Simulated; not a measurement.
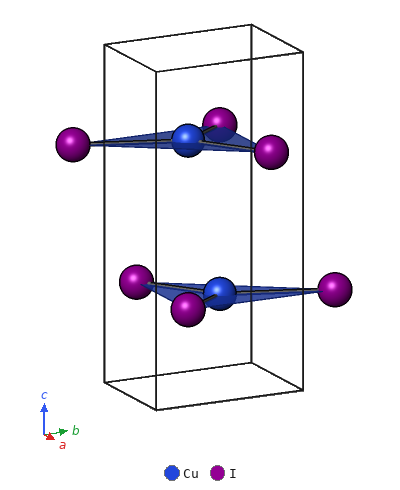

The figure gives a polyhedral picture of the atoms, viewed slightly off an axis. Lines trace the edges of the conventional unit cell. A few atoms beyond the faces are included.

CuI, space group P6_3/mmc (No. 194), a = 4.376 Å, b = 4.376 Å, c = 7.254 Å, α = 90.00°, β = 90.00°, γ = 120.00°. The cell started as a structure type filled with these elements by a generator (whether the compound takes this form wasn't checked). Earlier steps of the study may have refined or changed the cell and positions. It was the input of a calculation with the program.

This one geometry was computed with an electronic-structure code (DFT, plane waves, PAW) at six levels of theory: r2SCAN, PBE with spin-orbit coupling, dielectric-dependent PBE0 (fraction 1/eps_inf of PBE), HSE06, PBE0 and LDA. It was relaxed beforehand with r2SCAN.

**Which level gives the highest pressure at this volume, and what does that say about its equilibrium volume?**

Highest: PBE with spin-orbit coupling (1.1 GPa), dielectric-dependent PBE0 (fraction 1/eps_inf of PBE) (1.1 GPa), HSE06 (1.2 GPa) and PBE0 (1.1 GPa), which points to the largest equilibrium volume. Lowest, with the smallest volume: LDA (-3.2 GPa). Levels within 0.5 GPa of each other can't be told apart.

**How does the band gap change with the level of theory?**

LDA: a gap of 1.04 eV, direct; PBE with spin-orbit coupling: a gap of 1.11 eV, direct; r2SCAN: a gap of 1.66 eV, direct; dielectric-dependent PBE0 (fraction 1/eps_inf of PBE): a gap of 2.63 eV, direct; HSE06: a gap of 2.69 eV, direct; PBE0: a gap of 3.36 eV, direct.

**Collect the results in a table.**

| level | cutoff (eV) | k-mesh of the run's cell | gap (eV) | pressure (GPa) |
| --- | --- | --- | --- | --- |
| r2SCAN | 500 | 6×6×4 | 1.66 | 0.0 |
| PBE with spin-orbit coupling | 420 | 6×6×4 | 1.11 | 1.1 |
| dielectric-dependent PBE0 (fraction 1/eps_inf of PBE) | 420 | 6×6×4 | 2.63 | 1.1 |
| HSE06 | 420 | 6×6×4 | 2.69 | 1.2 |
| PBE0 | 420 | 6×6×4 | 3.36 | 1.1 |
| LDA | 420 | 6×6×4 | 1.04 | -3.2 |

Gaps are taken on the k-mesh, the band path or extra points of each run.

Time and hardware: 6 timed runs behind this (inputs of 4 atoms) needed 5.5 s to 9.7 min of wall time each (median 3.6 min), on 2 threads (processor not recorded). Of these: LDA single point, 5.5 s; r2SCAN single point, 13 s; PBE0 single point, 6.3 min; HSE06 single point, 8.1 min. This isn't a like-for-like benchmark. The program was a development build.
